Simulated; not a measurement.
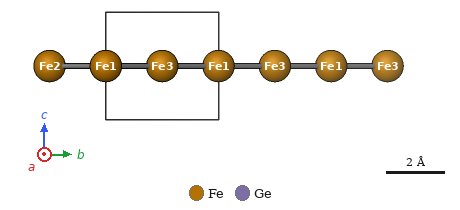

This is the input geometry for a relaxation of a crystal of Fe3Ge (a generated structure, set up in P6/mmm) (coarse preliminary run). The picture is a ball-and-stick view of the cell of the calculation, repeated 1 × 2 × 1 with one cell outlined, seen along the a axis.

These are results of DFT PBE, scalar-relativistic, plane waves, PAW, not measurements.

The input:
```yaml
crystal:
  lattice:
    - [4.51520249, 0.0, 0.0]
    - [-2.25760124, 3.91028006, 0.0]
    - [0.0, 0.0, 3.72061712]
  atoms:
    - { symbol: Fe, position: [0.5, 0.0, 0.5], spin: 4.0 }
    - { symbol: Fe, position: [0.0, 0.5, 0.5], spin: 4.0 }
    - { symbol: Fe, position: [0.5, 0.5, 0.5], spin: 4.0 }
    - { symbol: Ge, position: [0.0, 0.0, 0.5] }
basis:
  ecutwfc: 420
kpoints:
  mp_grid: { grid: [6, 6, 6] }
hamiltonian:
  xc: pbe
scf:
  occupations: { method: gaussian, width: 0.1 }
  lower_state_search: "off"
output:
  forces: true
  stress: true
  eigenvalues: true
  populations: true
magnetization:
  spin_polarized: true
relax:
  adjacent_minimum: "off"
  f_tol: 0.04
  max_steps: 70
  cell: { stress_tol: 0.4 }
```

Run as
```bash
dft run input.yaml --threads 1 --pin off --max-ram 2560MiB --backend cpu --events-out ev --progress --plain --runs-dir out
```

**What does the optimiser find from here?**

The atoms keep their places relative to the cell (all moves are under 0.005 Å). The drawn cell changes as follows: a = b 4.515 → 4.974 Å (+10.2 %), c 3.721 → 2.561 Å (−31.2 %); the volume changes by −16.5 %. Near-neighbour distances that change, for instance: Fe1–Fe1 3.721 → 2.561 Å, Ge4–Ge4 3.721 → 2.561 Å, Fe1–Ge4 2.258 → 2.487 Å, Fe1–Fe2 2.258 → 2.487 Å. The space group stays P6/mmm (No. 191). Over 9 accepted moves (11 points after the start) the energy falls by 2.705 eV per cell of the calculation. All forces vanish by symmetry, so only the cell relaxes. The pressure goes from 23.86 to −0.08 GPa. At 2 points the geometry stayed and the basis and grid were re-selected for the new cell (energy shift of 16.6 meV per cell of the calculation at most each time). Cost: 2.4 min on 1 thread of Intel(R) Xeon(R) Platinum 8259CL CPU @ 2.50GHz (Skylake/Cascade Lake), with other jobs on the host, peak memory 0.5 GiB.

The structure at the end:

```
Fe Ge
1.0
     4.97408    0.00000    0.00000
    -2.48704    4.30768    0.00000
     0.00000    0.00000    2.56073
Fe Ge
3 1
Direct
  0.50000 0.00000 0.50000
  0.00000 0.50000 0.50000
  0.50000 0.50000 0.50000
  0.00000 0.00000 0.50000
```

The end point in the same view:

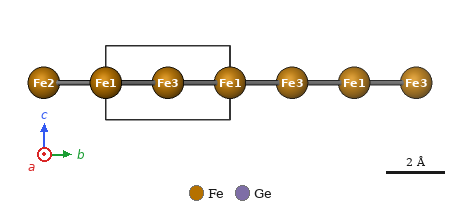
